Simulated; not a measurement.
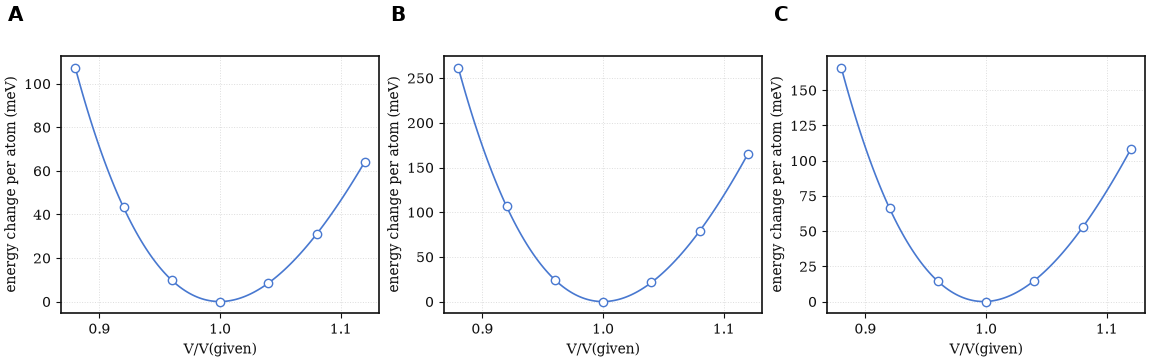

Each panel shows the energy change per atom against V/V(given) for one of these solids: La, Fd-3m (No. 227), 36.8 Å³/atom; Rh, Fd-3m (No. 227), 20.4 Å³/atom; Ru, P6_3/mmc (No. 194), 13.5 Å³/atom.

Calculation: plane-wave DFT, scalar-relativistic PAW made under PBE with cores redone for the functional, no dispersion; the given relaxed cell is scaled uniformly, energy at zero smearing counts from the unscaled cell, pressure at the given Fermi-Dirac smearing is positive in compression. Level: r2SCAN, spin-polarised.

Q: Which panel belongs to which solid?

A: A is La (energy change per atom from 0 meV to 107 meV, V0 36.83 Å³/atom, B0 49.4 GPa); B is Ru (energy change per atom from 0 meV to 262 meV, V0 13.49 Å³/atom, B0 338 GPa); C is Rh (energy change per atom from 0 meV to 166 meV, V0 20.33 Å³/atom, B0 145 GPa).

Run times: 21 timed runs behind this (r2SCAN equation of state) took 14 to 24 s of wall time each (median 18 s), on 2 to 4 threads of Arm Neoverse V2 or Intel Xeon Platinum 8488C (Sapphire Rapids), where recorded. Some shared hosts; development build.
